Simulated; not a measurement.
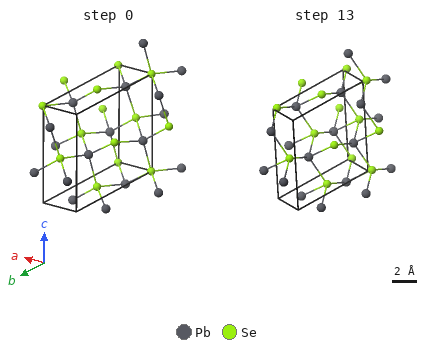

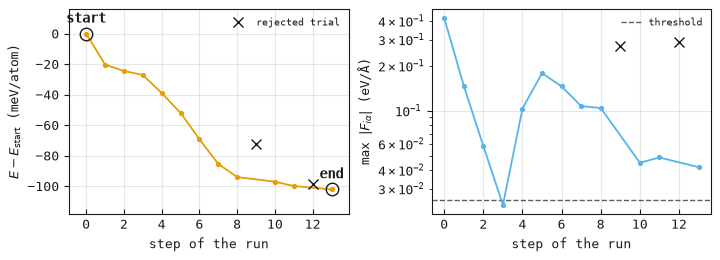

First and last geometry of a relaxation of solid PbSe (a generated structure, set up in P1) (coarse preliminary run), with the history of the run. The picture is a ball-and-stick view of the cell of the calculation, seen from a free direction.

These are results of an electronic-structure code, DFT PBE, scalar-relativistic, plane waves, PAW, not measurements. (plane-wave cutoff 420 eV; k-point mesh 4 × 2 × 2; occupations gaussian; smearing width 0.1 eV; no spin polarisation; cell and atoms relaxed; force threshold 0.025 eV/Å; at most 60 steps)

Did the run converge, and what did it change?

Answer. The run was cut off at its time limit before the relaxation converged, so the last structure is only a point on the way. Over 11 accepted moves (13 points after the start) the energy falls by 102 meV per atom. Largest force component: 0.42 eV/Å at the start, 0.042 eV/Å at the end. Pressure: −1.07 GPa at the start and −0.09 GPa at the end. The line search rejected the trial steps at points 9, 12 of the run, counted from 0. The largest moves relative to the cell, 0.43 Å, are those of Pb and Se atoms. Largest moves by element: Pb 0.43 Å, Se 0.43 Å. Cell: a 4.904 → 4.214 Å (−14.1 %), b 8.631 → 9.132 Å (+5.8 %), c 8.497 → 7.788 Å (−8.3 %), α 107.3° → 102.4°, β 90.3° → 83.7°, γ 92.7° → 114.0°. Volume −22.0 %. Some distances before and after: Pb–Se 3.126 → 2.998 Å, Pb–Se 3.052 → 2.938 Å, Pb–Se 3.091 → 3.190 Å, Pb–Se 2.987 → 2.898 Å. Bond angles that change, for instance: Se–Pb–Se 106.5° → 136.3°, Pb–Se–Pb 108.5° → 136.4°, Pb–Se–Pb 110.0° → 137.3°. The space group stays P1 (No. 1). Cost: 5.4 min on 1 thread of Arm Neoverse V2, on a shared host, peak memory 0.59 GiB.
